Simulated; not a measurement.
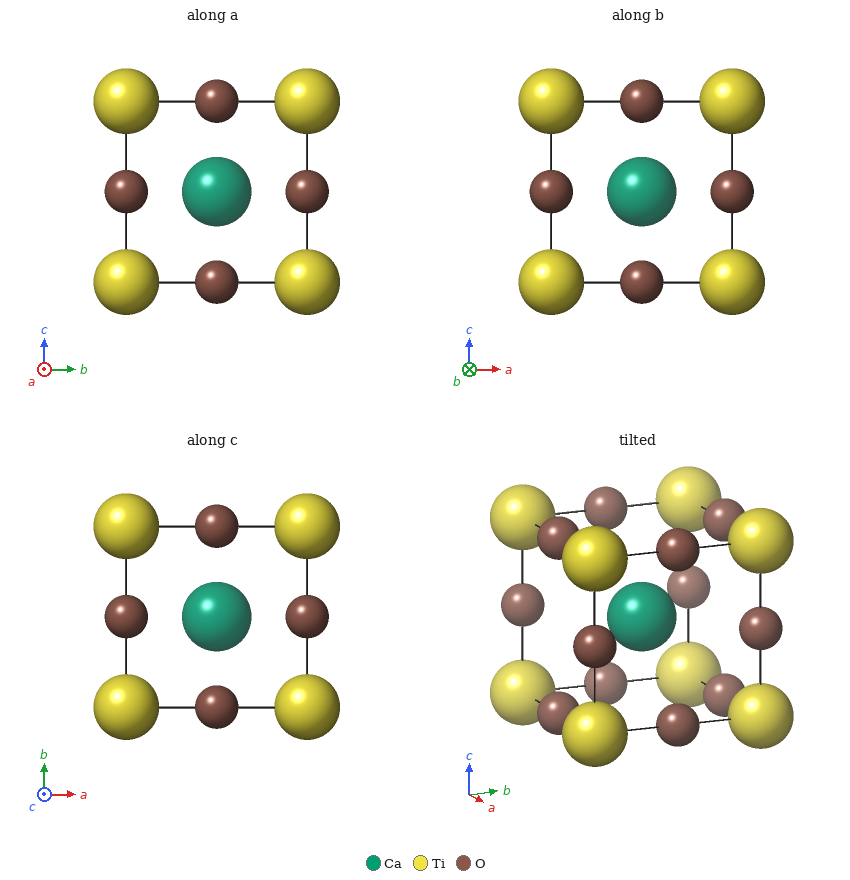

Shown here is a spheres-only view of the crystal, taken along the a axis, along the b axis, along the c axis and slightly off an axis. The lines enclose the conventional unit cell; boundary atoms appear with their images.

Lattice parameters: a = 3.882 Å, b = 3.882 Å, c = 3.882 Å, α = 90.00°, β = 90.00°, γ = 90.00°. Put a along x and b in the xy plane.

Question: Set out the cell and atoms as a POSCAR file.

Answer:
```
Ca Ti O
1.0
     3.882    0.000    0.000
     0.000    3.882    0.000
     0.000    0.000    3.882
Ca Ti O
1 1 3
Direct
  0.5000 0.5000 0.5000
  0.0000 0.0000 0.0000
  0.0000 0.5000 0.0000
  0.0000 0.0000 0.5000
  0.5000 0.0000 0.0000
```

The initial geometry was a random cell made by a generator, so it need not be a real form of the compound. Earlier steps of the study may have refined or changed the cell and positions. It was run through an electronic-structure code as a DFT input.

Run time: the PBE single point behind this (10 atoms in its input) needed 4.2 s (wall time) on one thread of Intel Xeon at 2.7 GHz, with a peak memory of 0.41 GiB. The host was shared, so the time is rough. The program was a development build.
